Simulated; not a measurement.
System: ScAl, space group Cmmm (No. 65) (cell built by us, not taken from a database).

The given structure:
```xyz
4
Lattice="3.2583 -3.8677 0.0000 3.2583 3.8677 0.0000 0.0000 0.0000 3.1127" Properties=species:S:1:pos:R:3 pbc="T T T"
Sc    3.2583    2.1304    1.5563
Sc    3.2583   -2.1304    1.5563
Al    4.6371    0.0000    0.0000
Al    1.8795    0.0000    0.0000
```

Method: harmonic phonon frequencies at the irreducible points of a q mesh with atoms at rest in the given cell, q in fractions of the reciprocal cell vectors, no long-range term at q = 0, imaginary frequencies are negative, the first points where there are many; plane waves with PAW datasets. Level: PBE, no spin polarisation.

wave cutoff 420 eV; k mesh 10×10×14; occupations Fermi–Dirac; smearing width 0.15 eV; pressure 0 GPa; phonon method linear response; q mesh 2×2×2.

Predict the phonon frequencies at several wave vectors (in fractions of the reciprocal vectors of the given cell).

Imaginary modes appear at (−0.5 −0.5 −0.5), the softest at 20.9i cm⁻¹, so the structure is dynamically unstable. The highest mode among the wave vectors computed lies at 327.8 cm⁻¹, at (−0.5 −0.5 −0.5).

```tsv
at	frequency (cm⁻¹)
(0 0 0)	0.0
(0 0 0)	0.0
(0 0 0)	0.0
(0 0 0)	121.2
(0 0 0)	127.2
(0 0 0)	132.8
(0 0 0)	218.5
(0 0 0)	256.5
(0 0 0)	260.6
(0 0 0)	269.0
(0 0 0)	292.6
(0 0 0)	316.4
(0 0 -0.5)	151.8
(0 0 -0.5)	171.6
(0 0 -0.5)	182.1
(0 0 -0.5)	206.4
(0 0 -0.5)	211.5
(0 0 -0.5)	216.1
(0 0 -0.5)	219.2
(0 0 -0.5)	237.0
(0 0 -0.5)	238.4
(0 0 -0.5)	248.9
(0 0 -0.5)	277.7
(0 0 -0.5)	295.8
(0 -0.5 0)	57.8
(0 -0.5 0)	110.3
(0 -0.5 0)	112.6
(0 -0.5 0)	140.0
(0 -0.5 0)	183.4
(0 -0.5 0)	190.1
(0 -0.5 0)	225.2
(0 -0.5 0)	226.7
(0 -0.5 0)	227.1
(0 -0.5 0)	252.7
(0 -0.5 0)	284.3
(0 -0.5 0)	296.9
(0 -0.5 -0.5)	82.5
(0 -0.5 -0.5)	130.7
(0 -0.5 -0.5)	169.3
(0 -0.5 -0.5)	188.4
(0 -0.5 -0.5)	193.6
(0 -0.5 -0.5)	219.4
(0 -0.5 -0.5)	241.8
(0 -0.5 -0.5)	261.6
(0 -0.5 -0.5)	261.8
(0 -0.5 -0.5)	276.0
(0 -0.5 -0.5)	290.5
(0 -0.5 -0.5)	294.1
(-0.5 -0.5 0)	152.6
(-0.5 -0.5 0)	168.1
(-0.5 -0.5 0)	169.8
(-0.5 -0.5 0)	171.2
(-0.5 -0.5 0)	185.2
(-0.5 -0.5 0)	199.5
(-0.5 -0.5 0)	206.9
(-0.5 -0.5 0)	212.2
(-0.5 -0.5 0)	232.7
(-0.5 -0.5 0)	233.5
(-0.5 -0.5 0)	241.4
(-0.5 -0.5 0)	278.6
```
(the first 60 of 72 rows)

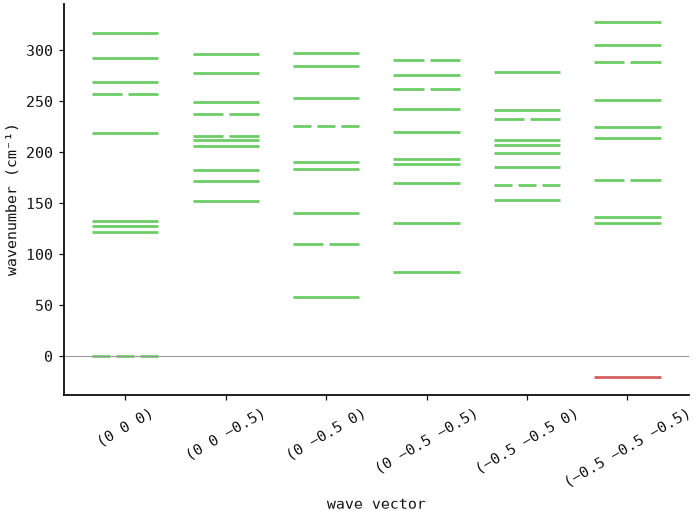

Imaginary frequencies are drawn as negative.

Note: metal sensitive to the k mesh; vibrations at or below zero.

The PBE phonon run behind this took 25 min on one thread of AMD EPYC 7R43 (Zen 3), with a peak memory of 1.6 GiB. The command was `dft run input.yaml --threads 1 --pin off --max-ram 2560MiB --backend cpu --events-out ev --progress --plain --runs-dir out`. The host was shared, and the program was a development build.
